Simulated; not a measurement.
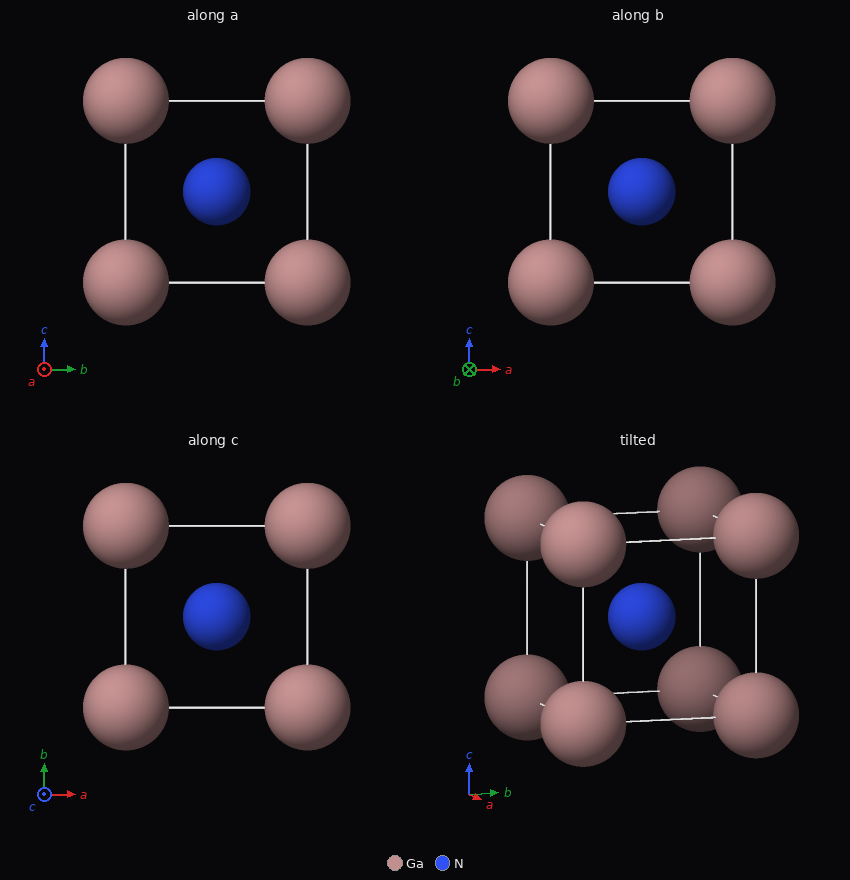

Spheres-only drawing of the structure, looking along the a axis, along the b axis, along the c axis and slightly off an axis. The parallelepiped is the conventional unit cell.

Lattice parameters: a = 2.570 Å, b = 2.570 Å, c = 2.570 Å, α = 90.00°, β = 90.00°, γ = 90.00°. Put a along x and b in the xy plane.

Reconstruct the structure as a POSCAR file.

Answer.
```
Ga N
1.0
     2.570    0.000    0.000
     0.000    2.570    0.000
     0.000    0.000    2.570
Ga N
1 1
Direct
  0.0000 0.0000 0.0000
  0.5000 0.5000 0.5000
```

The structure comes from a structure type filled with these elements by a generator (whether the compound takes this form wasn't checked). Earlier steps of the study may have refined or changed the cell and positions. The program was used for an electronic-structure calculation on it.

At this level of theory the cell isn't at rest (compressed, at 36 GPa), so its distances can differ from those at equilibrium, the more so the softer the solid.

Time and hardware: a run of the PBEsol single point behind this (2 atoms in its input) took 1.4 s on one thread (processor not recorded). The command was `dft run input.yaml --threads 1 --pin off --max-ram 1228MiB --backend cpu --events-out ev --progress --plain --runs-dir out`. The program was a development build.
